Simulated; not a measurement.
```xyz
3
Lattice="2.5087 0.0000 0.0000 -1.2543 2.1726 0.0000 0.0000 0.0000 6.1827" Properties=species:S:1:pos:R:3 pbc="T T T"
Fe    0.0000    0.0000    3.0913
Co    1.2544    0.7242    5.1820
Co    0.0000    1.4484    1.0007
```

Space group P-3m1; a structure generated by program, which may or may not match a known phase; computed pressure about −10 GPa in this cell; spin-polarised.

Theory: DFT PBEsol, scalar-relativistic, plane waves, PAW.

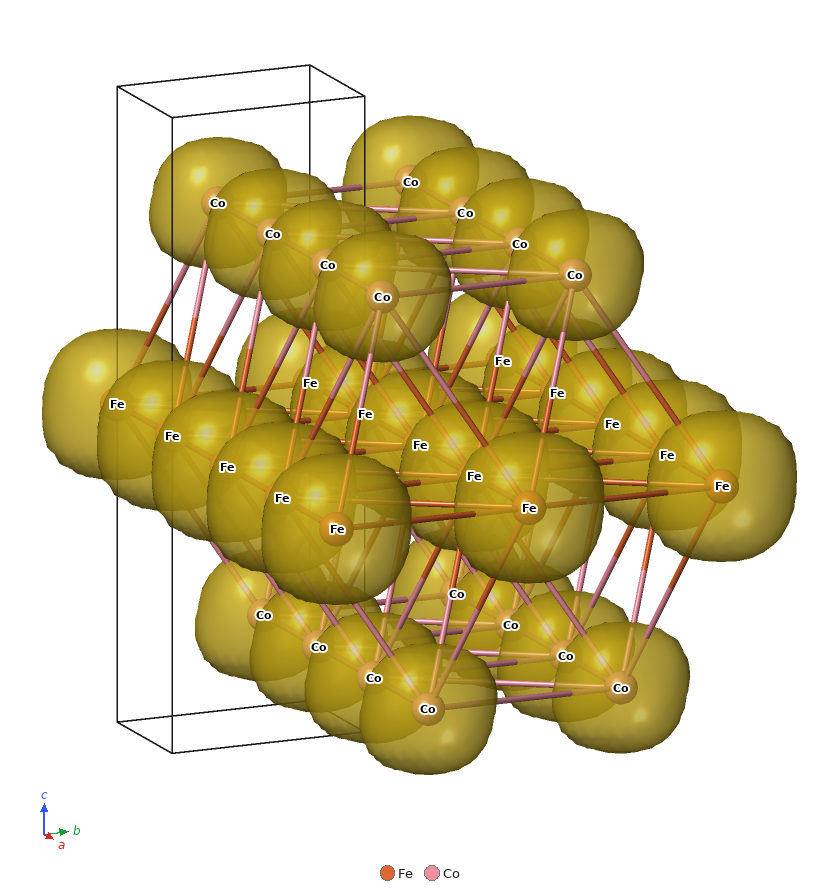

FeCo2. Isosurface of the spin density at +0.3 e/Å³ (yellow), seen slightly off an axis. Sticks mark near contacts.

Q: Where is the spin, and how is it ordered?

A: The largest spin moments sit on Fe: +2.5 μB; Co: +1.7 μB (×2) in one cell of 3 atoms: parallel main moments (a ferromagnetic arrangement) in this solution. The cell of the calculation (3 atoms) carries 5.8 μB of net spin moment.

The PBEsol single point behind this (3 atoms in its input) took 95 s of wall time on one thread of Intel Xeon 6975P-C (Granite Rapids), with a peak memory of 0.99 GiB. The host was shared, and the program was a development build.
